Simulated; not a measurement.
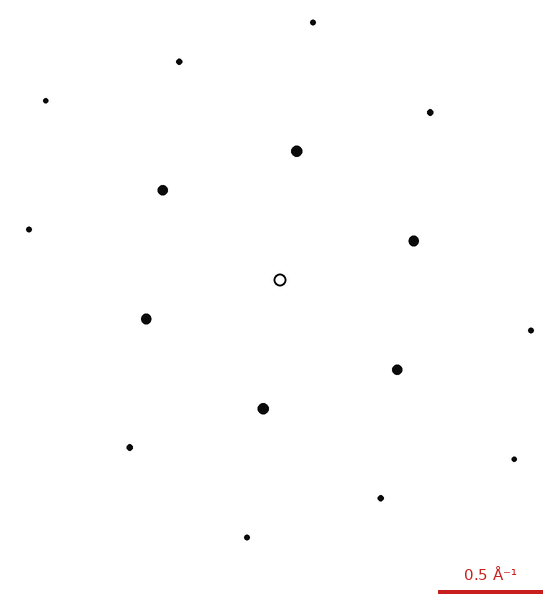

Simulated selected-area electron diffraction pattern (100 kV, kinematic approximation, thin crystal, B = 0.5 Å² for all atoms).

It belongs to B, space group C2/m (No. 12), a = 3.249 Å, b = 5.107 Å, c = 1.848 Å, β = 120.09°. Structure: the end point of a relaxation with DFT PBEsol, scalar-relativistic, plane waves, PAW; the starting structure was generated, so it need not be a known form of this composition.

```cif
data_structure
_symmetry_space_group_name_H-M 'C2/m'
_symmetry_Int_Tables_number 12
_cell_length_a 3.2491
_cell_length_b 5.1066
_cell_length_c 1.8479
_cell_angle_alpha 90.000
_cell_angle_beta 120.091
_cell_angle_gamma 90.000
_cell_volume 26.53
loop_
_atom_site_label
_atom_site_type_symbol
_atom_site_symmetry_multiplicity
_atom_site_Wyckoff_symbol
_atom_site_fract_x
_atom_site_fract_y
_atom_site_fract_z
_atom_site_occupancy
B1 B 4 h 0.00000 0.83031 0.50000 1
```

Determine the zone axis from the geometry of the pattern.

The spots form an oblique net whose two shortest vectors correspond to d = 1.60 Å and 1.49 Å, 66.4° apart. They index as 0 0 1 and -2 0 1, so the zone axis is ±[010].

Which reflections of this zone are missing, and why?

The lattice centring (C) removes all reflections that break h + k = 2n.

List the strongest reflections.

Strongest reflections with d > 0.80 Å, one of each family (|F|² from tabulated Gaussian fits of the electron scattering factors, times a small damping for the curvature of the Ewald sphere):

```csv
hkl,d (Å),I (strongest = 100)
0 0 1,1.599,100
2 0 -1,1.489,78
2 0 0,1.406,63
2 0 -2,0.921,12
2 0 1,0.863,9
4 0 -1,0.810,7
```

The PBEsol cell relaxation behind this (2 atoms in its input) took 4.3 min of wall time on one thread (processor not recorded). The program was a development build.
